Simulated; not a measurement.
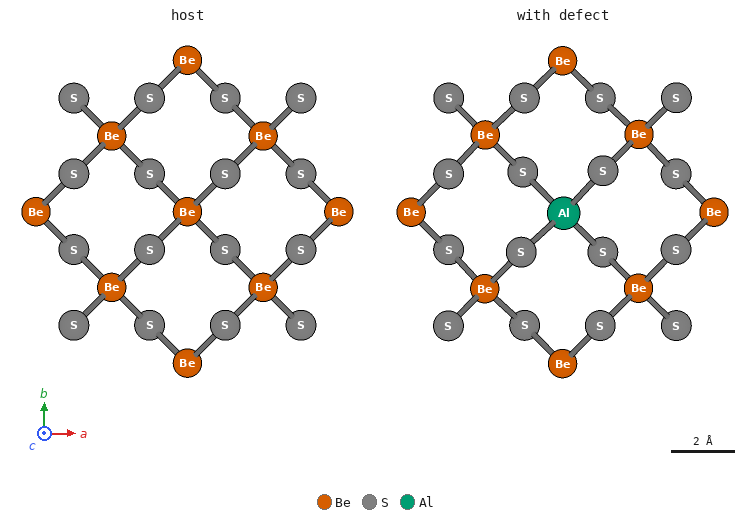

Left: perfect BeS. Right: the same region with one point defect, after relaxing the atoms in a supercell of 64 sites. The picture is a ball-and-stick view of the atoms within 5.4 Å of one point, in a slice 3.4 Å thick across the line of sight, seen along the c axis.

The calculation used an electronic-structure code, DFT, PBEsol, PAW, plane waves. Set-up: plane-wave cutoff 420 eV; k-point mesh 1 × 1 × 1; mesh shifted by (0.25, 0.25, 0.25); collinear spin. Fermi-Dirac smearing of 0.01 eV. The axes drawn are those of the host's conventional cell.

### What kind of defect was made?

A beryllium atom is replaced by aluminium.

The charge state of the cell is 0.

### How does the lattice respond?

In the host the Be atom has 4 S at 2.09 Å; the Al atom ends with 4 S at 2.22 to 2.27 Å. Of the host's atoms, a sulfur atom moves furthest from its site, by 0.16 Å. The Al atom itself moves about 0.07 Å from where it was put, the exact value depending on how a shift of the host is counted. The cell's net moment is 1.00 μB.

Time and hardware: a run of the PBEsol relaxation behind this (64 atoms in its input) took 3.9 s of wall time on one NVIDIA GB200 GPU, with 8 threads of Arm Neoverse V2. The machine was shared with other jobs. The program was a development build.
